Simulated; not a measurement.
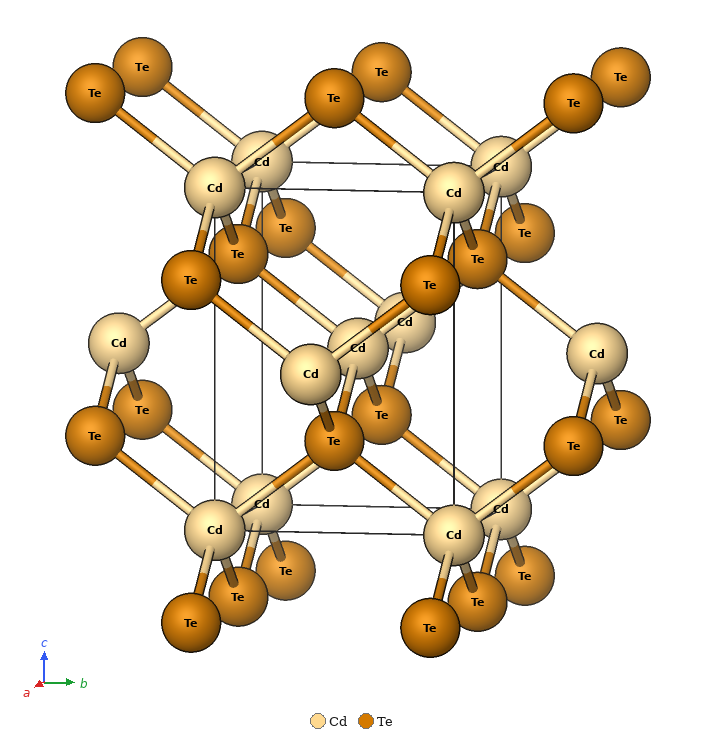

The figure gives a ball-and-stick picture of the atoms, viewed slightly off an axis. The conventional unit cell is outlined; an atom on or near a face, edge or corner is repeated at each equivalent position. The bonded neighbours beyond the faces are included. Cell: a = 4.680 Å, b = 4.680 Å, c = 6.619 Å, α = 90.00°, β = 90.00°, γ = 90.00°.

- Chemical formula CdTe.
- It is body-centred orthorhombic, space group Imm2 (No. 44).
- Counting shared atoms by their share gives 2 Cd, 2 Te, or 4 atoms.
- Cd is coordinated by four Te in a tetrahedral arrangement at about 2.8 to 2.9 Å. Around each Te lie four Cd in a tetrahedral arrangement at about 2.8 to 2.9 Å.
- The bonds build a three-dimensional framework.

Provenance: a structure type known for this compound. The cell was then strained or its atoms displaced on purpose. An electronic-structure calculation with the program was run on it.

Timing: the PBE single point with spin-orbit coupling behind this (2 atoms in its input) took 44 s on 4 threads of Arm Neoverse V1, with a peak memory of 1.2 GiB. The host was shared with other jobs. The program was a development build.
